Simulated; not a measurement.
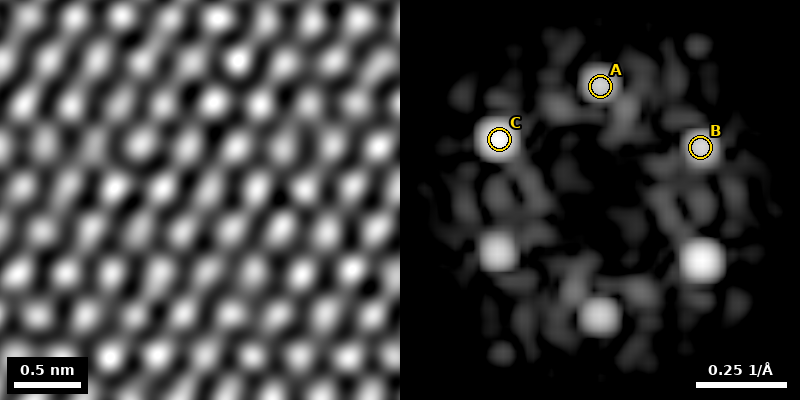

HRTEM-like image of a crystal. Simulated in the weak-phase-object approximation with neutral-atom potentials: 300 kV, Cs = 1.20 mm, defocus −583 Å (negative is underfocus), defocus spread 30 Å, aperture 0.49 1/Å. The speckle of an amorphous layer was added.

The right panel is the modulus of the image's Fourier transform on a logarithmic scale.

Which lattice spacings do the marked spots stand for, and what angle do A and B enclose?

Answer. A: 3.2 Å, B: 3.2 Å, C: 3.1 Å; A and B enclose about 62°.

The crystal is NiBr₂ (R-3m, No. 166) along [211]; the spots are (1 -1 -1), (0 -1 1) and (1 0 -2). Atomic positions: coordinates from a relaxation with the program, DFT, PAW plane waves, pbe, spin-orbit; the starting structure was generated, so it need not be a known form of this composition.

The run behind this (3 atoms in its input) needed 11 min (wall time) on 2 threads of Arm Neoverse V1, with a peak memory of 0.78 GiB. The host was shared with other jobs. The program was a development build.
